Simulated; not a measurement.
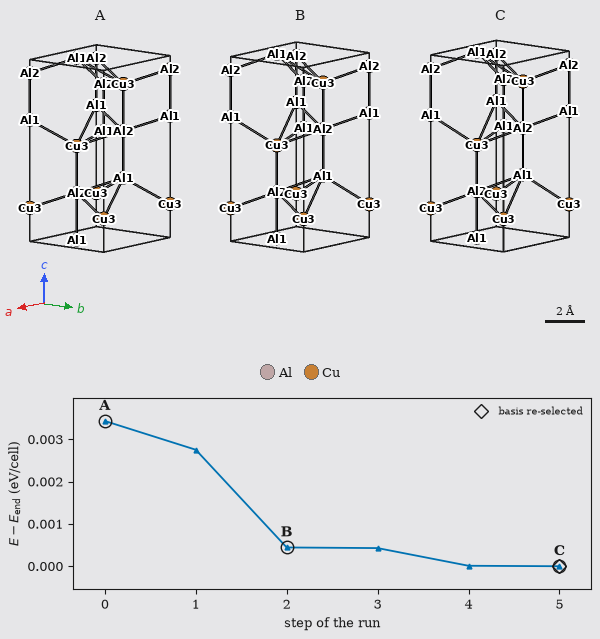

Frames of a relaxation of crystalline Al2Cu (a generated structure, set up in R3m), marked on the history of the run. A ball-and-stick model of the conventional cell (3 times the calculation's cell), seen from a free direction. Lengths and directions refer to the drawn axes.

Method: DFT PBE, scalar-relativistic, plane waves, PAW. Settings: plane-wave cutoff 420 eV; k-point mesh 12 × 12 × 12; occupations gaussian; smearing width 0.1 eV; no spin polarisation; cell and atoms relaxed; force threshold 0.01 eV/Å; at most 80 steps.

What happens along the run?

Over 4 accepted moves (5 points after the start) the energy falls by 3.4 meV per cell of the calculation. Largest force component: 0.034 eV/Å at the start, 0.001 eV/Å at the end. Pressure: −0.16 GPa at the start and 0.00 GPa at the end. At 1 point the geometry stayed and the basis and grid were re-selected for the new cell (energy shift of less than 0.05 meV per cell of the calculation at most each time). The atom that moves furthest relative to the cell is Al1 (0.089 Å along +c). By element the largest moves are Al 0.089 Å, Cu 0.084 Å. Cell: a = b 4.259 → 4.201 Å (−1.4 %), c 10.045 → 10.293 Å (+2.5 %). Volume −0.3 %. Some distances before and after: Al1–Cu3 2.883 → 2.971 Å, Al1–Al2 2.601 → 2.573 Å, Al2–Cu3 2.589 → 2.573 Å. The space group (tolerance 0.01 Å) goes from R3m (No. 160) to F-43m (No. 216). Energy changes below include the shifts from bases selected anew. From step 0 to 2: Al and Cu atoms move most (0.06 Å), volume −0.4 %, energy −3.0 meV per cell of the calculation. From step 2 to 5: Al1 moves most (0.03 Å), volume +0.1 %, energy −0.4 meV per cell of the calculation.

The PBE cell relaxation behind this (3 atoms in its input) took 66 s of wall time on one thread of Intel Xeon Platinum 8488C (Sapphire Rapids), with a peak memory of 0.52 GiB. Command: `dft run input.yaml --threads 1 --pin off --max-ram 2560MiB --backend cpu --events-out ev --progress --plain --runs-dir out`. The host was shared, so the time is rough. The program was a development build.
